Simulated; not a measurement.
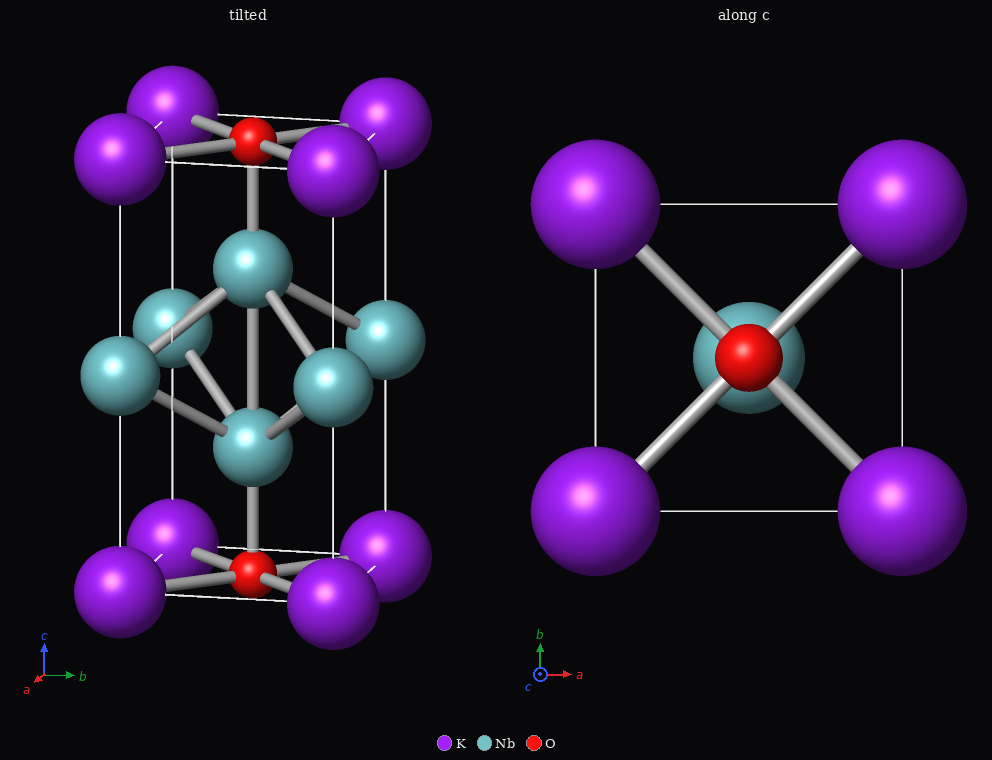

Drawn in the ball-and-stick manner and seen slightly off an axis and along the c axis. The frame is the conventional unit cell; atoms at its boundary are shown with their periodic copies. Cell: a = 3.54 Å, b = 3.54 Å, c = 7.17 Å, α = 90.00°, β = 90.00°, γ = 90.00°.

Its origin is a random cell made by a generator, so it need not be a real form of the compound. Earlier steps of the study may have refined or changed the cell and positions. It was the input of a calculation with the program.

**Notes on the structure:**

The solid is KNb3O. Symmetry: P4/mmm (No. 123), primitive tetragonal lattice. Cell content 1 K, 3 Nb, 1 O; Z = 1. Each K atom is coordinated by four O in a square planar arrangement at about 2.5 Å. About every O there are four K and two Nb in a distorted octahedral arrangement (about 2.5 Å to K, 2.1 Å to Nb). Nb takes two kinds of site: 1b with eight Nb in a distorted cubic arrangement at about 2.9 Å; 2h with five Nb and one O (about 2.9 Å to Nb, 2.1 Å to O). Some metal-metal contacts may not be counted. The bonds build a three-dimensional framework.

The numbers come from an electronic-structure code, DFT PBE, scalar-relativistic, plane waves, PAW, using wavefunction cutoff 420 eV, a 10×10×6 grid in reciprocal space, Gaussian smearing of 0.1 eV, no spin polarisation.

**Is the electronic structure metallic or gapped?**

No gap: in this calculation bands cross the Fermi level.

**Give the Bader charge of each element.**

K +0.64 e; Nb -0.06 to +0.34 e; O -1.25 e.

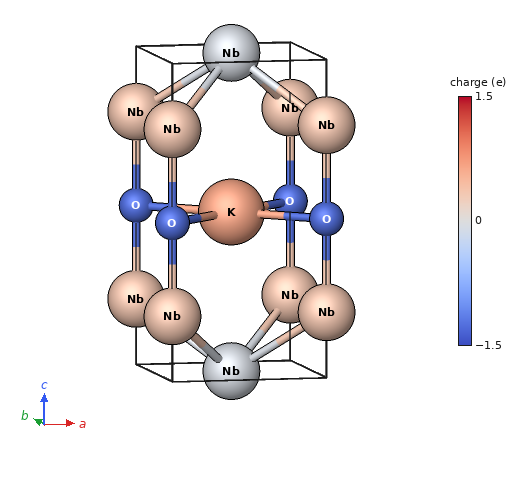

The atoms coloured by those charges. The run's cell of 5 atoms is drawn, so axes and origin can differ from the first picture.

**Does this geometry sit at a stationary point of the energy?**

Yes. All forces vanish to within 0.01 eV/Å. The pressure is 0.0 GPa, close to zero.

The PBE single point behind this (5 atoms in its input) took 49 s on one thread of Intel Xeon 6975P-C (Granite Rapids), with a peak memory of 0.62 GiB. Launch command: `dft run input.yaml --threads 1 --pin off --max-ram 2560MiB --backend cpu --events-out ev --progress --plain --runs-dir out`. The host was shared, so the time is rough. The program was a development build.
